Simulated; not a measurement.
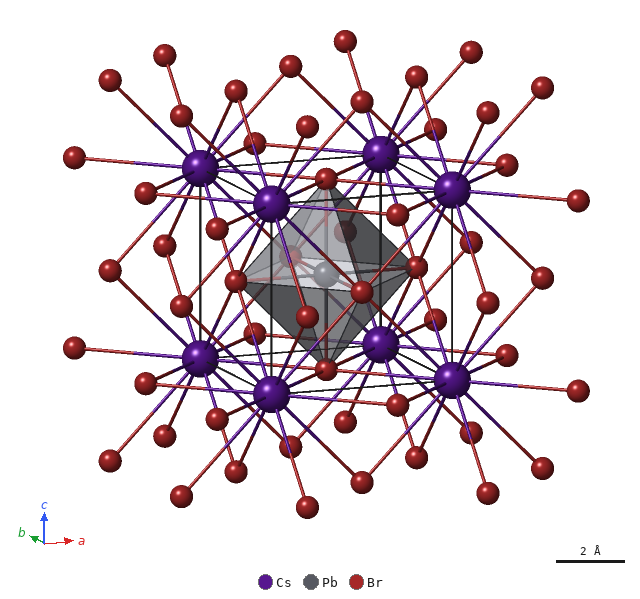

This polyhedral model is shown slightly off an axis. Atoms at the boundary of the conventional unit cell (the box) are drawn once for each face, edge or corner they touch. Some neighbours outside the box are added.

CsPbBr3, cubic perovskite, space group Pm-3m (No. 221), a = 5.765 Å, b = 5.765 Å, c = 5.765 Å, α = 90.00°, β = 90.00°, γ = 90.00°. The cell started as a structure type filled with these elements by a generator (whether the compound takes this form wasn't checked). The cell was then strained or its atoms displaced on purpose. A calculation with the program used it as input.

This one geometry was computed with an electronic-structure code (DFT, plane waves, PAW) at four levels of theory: PBE, r2SCAN, r2SCAN with spin-orbit coupling and HSE06. It was relaxed with r2SCAN and then strained.

**How does the band gap change with the level of theory?**

r2SCAN with spin-orbit coupling: a gap of 0.35 eV, direct; PBE: a gap of 1.28 eV, direct; r2SCAN: a gap of 1.63 eV, direct; HSE06: a gap of 1.83 eV, direct.

**Collect the results in a table.**

| level | cutoff (eV) | k-mesh of the run's cell | gap (eV) | pressure (GPa) |
| --- | --- | --- | --- | --- |
| PBE | 420 | 4×4×4 | 1.28 | 3.1 |
| r2SCAN | 500 | 4×4×4 | 1.63 | 2.4 |
| r2SCAN with spin-orbit coupling | 500 | 4×4×4 | 0.35 | 2.3 |
| HSE06 | 420 | 4×4×4 | 1.83 | 2.7 |

Gaps are taken on the k-mesh, the band path or extra points of each run.

Cost: 4 timed runs behind this (inputs of 5 atoms) took 2.5 to 58 s of wall time each, on 2 threads of AMD EPYC 7R13 (Zen 3), plus one NVIDIA H100 GPU for 2 of the runs. Of these: PBE single point, 2.5 s on 2 threads; r2SCAN single point, 4.9 s on 2 threads; HSE06 single point, 58 s on one NVIDIA H100 GPU, with 2 threads. This isn't a like-for-like benchmark. The hosts were shared, so the times are rough. The program was a development build.
